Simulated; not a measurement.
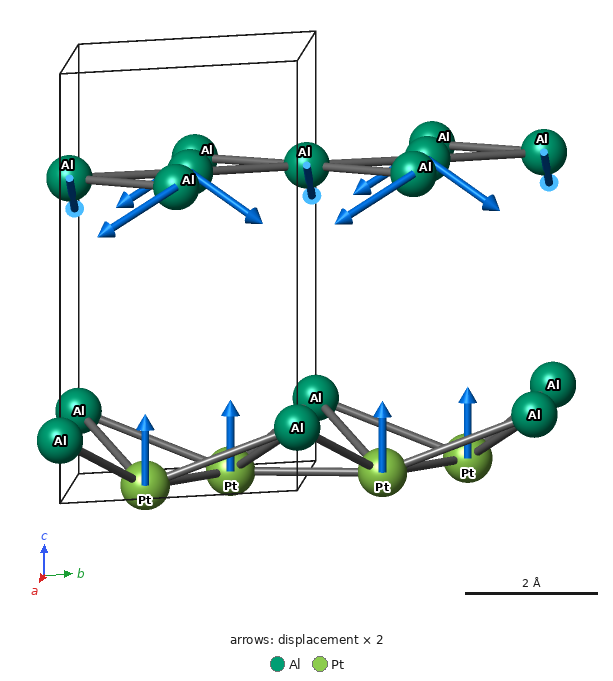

This is a relaxation of crystalline Al2Pt (a generated structure, set up in P31m) (coarse preliminary run). The starting structure is drawn; blue arrows show the displacements (the part carried along by the change of the cell is left out), 2 times their true length.

Style: ball-and-stick. Shown: the cell of the calculation, repeated 1 × 2 × 1 with one cell outlined, from a free direction.

These are results of DFT PBE, scalar-relativistic, plane waves, PAW, not measurements.

Input
```yaml
crystal:
  lattice:
    - [4.02171399, 0.0, 0.0]
    - [-2.01085699, 3.48290648, 0.0]
    - [0.0, 0.0, 6.59046566]
  atoms:
    - { symbol: Al, position: [0.49020785, 0.0, 0.72175567] }
    - { symbol: Al, position: [0.0, 0.49020785, 0.72175567] }
    - { symbol: Al, position: [0.50979215, 0.50979215, 0.72175567] }
    - { symbol: Al, position: [0.0, 0.0, 0.14636723] }
    - { symbol: Pt, position: [0.33333333, 0.66666667, 0.00905753] }
    - { symbol: Pt, position: [0.66666667, 0.33333333, 0.00905753] }
basis:
  ecutwfc: 420
kpoints:
  mp_grid: { grid: [6, 6, 4] }
hamiltonian:
  xc: pbe
scf:
  occupations: { method: gaussian, width: 0.1 }
  lower_state_search: "off"
output:
  forces: true
  stress: true
  eigenvalues: true
relax:
  adjacent_minimum: "off"
  f_tol: 0.04
  max_steps: 70
  cell: { stress_tol: 0.4 }
```

Run as
```bash
dft run input.yaml --threads 1 --pin off --max-ram 2560MiB --backend cpu --events-out ev --progress --plain --runs-dir out
```

Atoms of which element are displaced furthest, and by how much?

Aluminium: up to 0.76 Å, against 0.55 Å for platinum.

Describe the change and its energy.

The energy falls by 3331 meV per atom in 17 accepted moves (20 points after the start). The largest force component goes from 8.2 to 0.0095 eV/Å. Pressure: 115.87 GPa at the start and 0.01 GPa at the end. The line search rejected the trial step at point 12 of the run, counted from 0. The SCF was repeated twice at an unchanged geometry on a basis and grid sized afresh for the cell, which shifted the energy by 33.8 meV per atom at most. The largest moves relative to the cell, 0.76 Å, are those of Al1, Al2 and Al3. Al3 goes along [2 2 −1]. Largest moves by element: Al 0.76 Å, Pt 0.55 Å. The drawn cell changes as follows: a = b 4.022 → 4.999 Å (+24.3 %), c 6.590 → 4.249 Å (−35.5 %); the volume changes by −0.4 %. Some distances before and after: Al1–Pt5 4.839 → 2.667 Å, Al1–Al4 4.274 → 2.771 Å, Al1–Al2 2.012 → 2.793 Å, Al1–Al4 (another image) 3.423 → 2.771 Å. Bond angles that change, for instance: Al2–Al1–Al2 176.1° → 127.0°, Al2–Al1–Al3 123.9° → 173.0°, Al2–Al1–Al3 116.1° → 67.0°. The space group (tolerance 0.01 Å) goes from P31m (No. 157) to P-62m (No. 189).

Timing: the PBE cell relaxation behind this (6 atoms in its input) took 1.9 min on one thread of Intel Xeon at 2.7 GHz, with a peak memory of 0.38 GiB. The host was shared, and the program was a development build.
